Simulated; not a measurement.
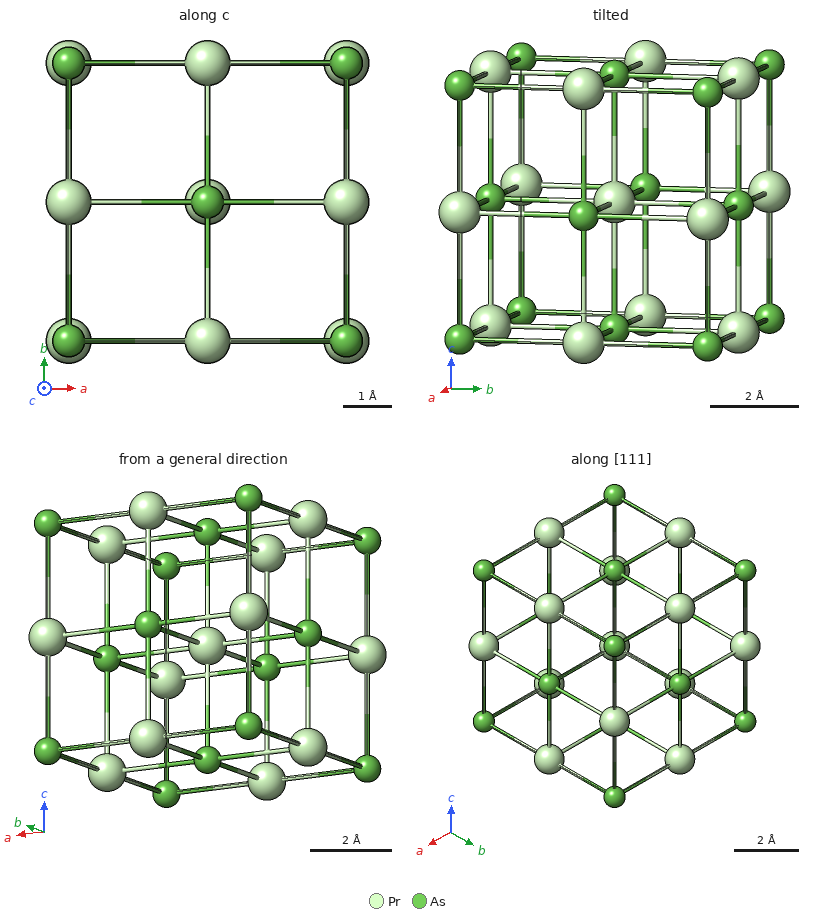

Ball-and-stick drawing of the structure, looking along the c axis, slightly off an axis, from a general direction and along [111]. One conventional unit cell is framed, with atoms on its boundary repeated.

Cell dimensions are a = 5.83 Å, b = 5.83 Å, c = 5.83 Å, α = 90.00°, β = 90.00°, γ = 90.00°.

Treated as bonds: As–Pr up to 3.67 Å (cut-off distances).

Read off the composition.

Answer. PrAs. The cell holds 4 Pr, 4 As, counting shared atoms by their share.

What kind of lattice is this?

Answer. Face-centred cubic.

Name the space group.

Answer. Fm-3m (No. 225), with Pr on 4b and As on 4a.

Give the prototype.

Answer. Rock salt (NaCl type).

What is the coordination of Pr?

Answer. Each Pr has six As in an octahedral arrangement at about 2.9 Å.

What kind of network do the bonds form?

Answer. The bonds build a three-dimensional framework.

Its origin is a structure type known for this compound. The cell was then strained or its atoms displaced on purpose. It went into a calculation with the program.

Cost: the PBEsol single point behind this (2 atoms in its input) needed 10 s (wall time) on 4 threads of Arm Neoverse N1, with a peak memory of 0.44 GiB. Launch command: `dft run input.yaml --threads 4 --pin off --max-ram 4096MiB --backend cpu --events-out ev --progress --plain --runs-dir out`. The host was shared, and the program was a development build.
